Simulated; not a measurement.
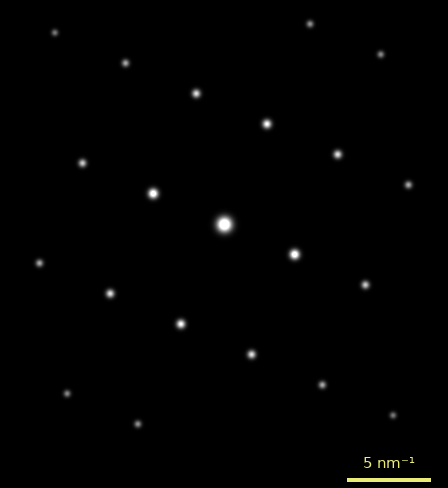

Computed electron diffraction pattern, 200 kV, single scattering only, B = 0.5 Å².

Phase: Ir, space group Im-3m (No. 229), a = 3.05 Å. Structure: the input geometry of an electronic-structure calculation (not necessarily at equilibrium); the starting structure was generated, so it need not be a known form of this composition.

Question: Measure the pattern against the scale bar and name the zone.

Answer: The spots form a rectangular net whose two shortest vectors correspond to d = 2.16 Å and 1.52 Å, 90.0° apart. They index as 1 -1 0 and 0 0 2, so the zone axis is ±[110] (or an equivalent direction of <110>).

Question: Which reflections of this zone are missing, and why?

Answer: The lattice centring (I) removes all reflections that break h + k + l = 2n.

Question: List the strongest reflections.

Answer: Strongest reflections with d > 0.80 Å, one of each family (|F|² from tabulated Gaussian fits of the electron scattering factors, times a small damping for the curvature of the Ewald sphere):

```
   hkl  d (Å)  I (strongest = 100)
1 -1 0  2.155                  100
 0 0 2  1.524                   52
1 -1 2  1.244                   33
2 -2 0  1.078                   22
2 -2 2  0.880                   12
```

Run time: the PBE single point behind this took 0.31 s on 4 threads (processor not recorded). The program was a development build.
